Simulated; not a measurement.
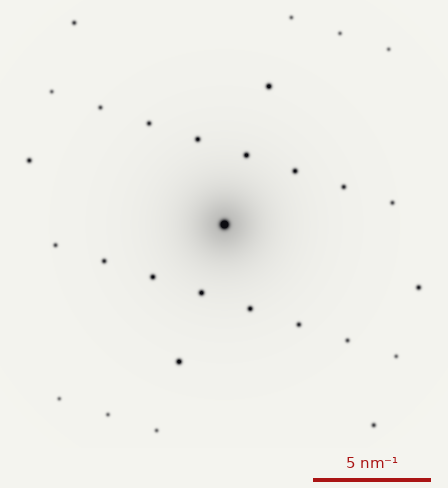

The pattern is a kinematic simulation for 100 kV electrons (no multiple scattering; isotropic B = 0.8 Å²).

It belongs to Bi, space group Pm-3n (No. 223), a = 6.427 Å. Structure: the input geometry of an electronic-structure calculation (not necessarily at equilibrium); the starting structure was generated, so it need not be a known form of this composition.

Q: Which low-index zone axis gives this pattern?

A: The spots form a rectangular net whose two shortest vectors correspond to d = 4.54 Å and 3.21 Å, 90.0° apart. They index as 1 -1 0 (itself too weak to see) and 0 0 2, so the zone axis is ±[110] (or an equivalent direction of <110>).

Q: Which reflections of this zone are missing, and why?

A: A glide plane extinguishes reflections such as 1 -1 -1, 1 -1 1, 2 -2 -1; a screw axis and a glide plane both extinguish reflections such as 0 0 1, 0 0 3, 0 0 5; reflections such as 1 -1 0, 2 -2 0, 1 -1 -4 are allowed by the space group alone, but for these atoms absent or too weak to see.

Q: List the strongest reflections.

A: Strongest reflections with d > 1.12 Å, one of each family (|F|² from tabulated Gaussian fits of the electron scattering factors, times a small damping for the curvature of the Ewald sphere):

```
   hkl  d (Å)  I (strongest = 100)
 0 0 4  1.607                  100
 0 0 2  3.213                   82
1 -1 2  2.624                   62
4 -4 0  1.136                   41
2 -2 2  1.855                   34
3 -3 2  1.370                   17
```

Run time: the calculation behind this (8 atoms in its input) took 1.7 s (wall time) on 4 threads of Arm Neoverse V2, with a peak memory of 0.7 GiB. Command: `dft run input.yaml --threads 4 --pin off --max-ram 8192MiB --backend cpu --events-out ev --progress --plain --runs-dir out`. The host was shared, and the program was a development build.
